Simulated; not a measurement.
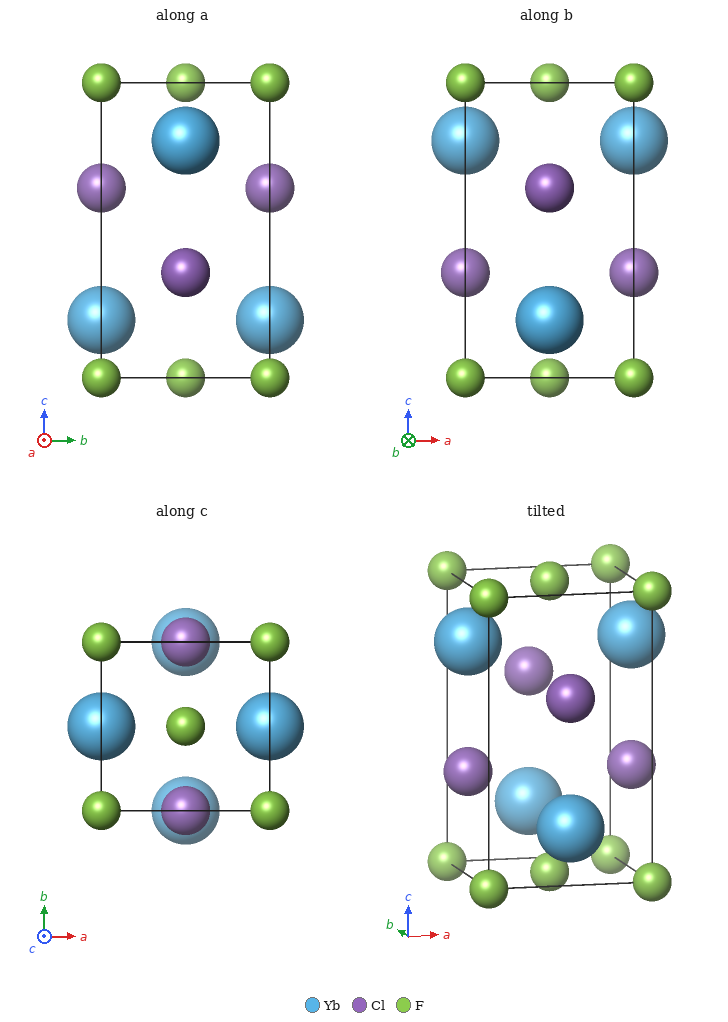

We look at a spheres-only model of the crystal along the a axis, along the b axis, along the c axis and slightly off an axis. The conventional unit cell is drawn as a box.

Lattice parameters: a = 3.836 Å, b = 3.836 Å, c = 6.717 Å, α = 90.00°, β = 90.00°, γ = 90.00°. Put a along x and b in the xy plane.

Put the structure into a POSCAR file, with free fractional coordinates to two decimals.

Answer.
```
Yb Cl F
1.0
     3.836    0.000    0.000
     0.000    3.836    0.000
     0.000    0.000    6.717
Yb Cl F
2 2 2
Direct
  0.50 0.00 0.20
  0.00 0.50 0.80
  0.50 0.00 0.64
  0.00 0.50 0.36
  0.00 0.00 0.00
  0.50 0.50 0.00
```

The picture shows a generated cell, made by putting these elements into a known structure type (the compound may or may not exist in this form); the geometry isn't optimised. It went into a calculation with the program.

At this level of theory the cell isn't at rest (compressed, at 4 GPa and force components up to 0.9 eV/Å), so its distances can differ from those at equilibrium, the more so the softer the solid.

Cost: the run behind this (6 atoms in its input) took 55 s of wall time on one thread (processor not recorded). The program was a development build.
